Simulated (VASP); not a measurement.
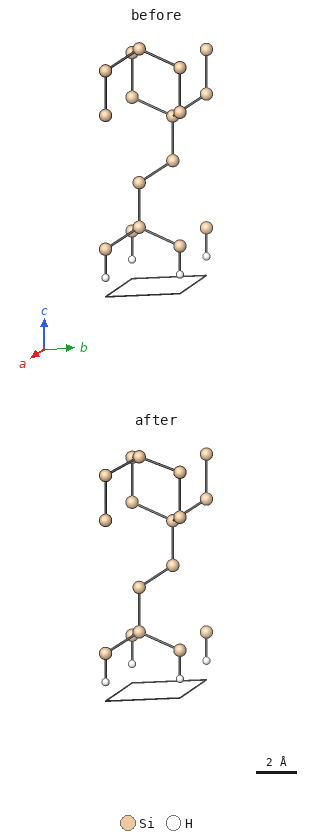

The structure of a slab of composition Si8H before (top) and after (bottom) a relaxation, at one scale.

A ball-and-stick model of the cell of the calculation, outlined in the plane, without the vacuum, seen slightly off an axis.

The run lets the atoms move in a fixed cell.

Method: Kohn-Sham DFT of a periodic cell, LDA, VASP PAW LDA potentials, recommended (VASP).

Input
```
PREC = Accurate
ENCUT = 520
EDIFF = 1E-6
ISMEAR = 0
SIGMA = 0.05
LREAL = False
LASPH = True
NELM = 120
ALGO = Normal
ISIF = 2
LWAVE = False
LCHARG = False
LDIPOL = True
IDIPOL = 3
DIPOL = 0.5 0.5 0.501
GGA = CA
IBRION = 2
NSW = 90
EDIFFG = -0.02
KPAR = 2
```

Command:
```bash
cat potpaw_LDA.64/Si/POTCAR potpaw_LDA.64/H/POTCAR > POTCAR
mpirun -np 2 vasp_std > vasp.out
```

**Describe what moved and what it gained.**

Over 17 geometry steps the energy falls by 67.7 meV per cell of the calculation. Largest force component: 0.8 eV/Å at the start, 0.0037 eV/Å at the end. The largest move relative to the layer's centre is that of a Si atom, 0.15 Å along the normal (−c). By element the largest moves are Si 0.15 Å, H 0.04 Å. The lattice vectors keep their values. Some distances before and after: Si–Si 2.340 → 2.288 Å, Si–Si 2.339 → 2.357 Å, Si–Si 2.340 → 2.331 Å, H–Si 1.500 → 1.506 Å. Bond angles that change, for instance: Si–Si–Si 109.5° → 105.4°, Si–Si–Si 109.5° → 113.2°.

The LDA relaxation behind this (9 atoms in its input) needed 6.3 min of wall time on 2 MPI ranks of Intel Xeon Platinum 8488C (Sapphire Rapids). The host was shared with other jobs.
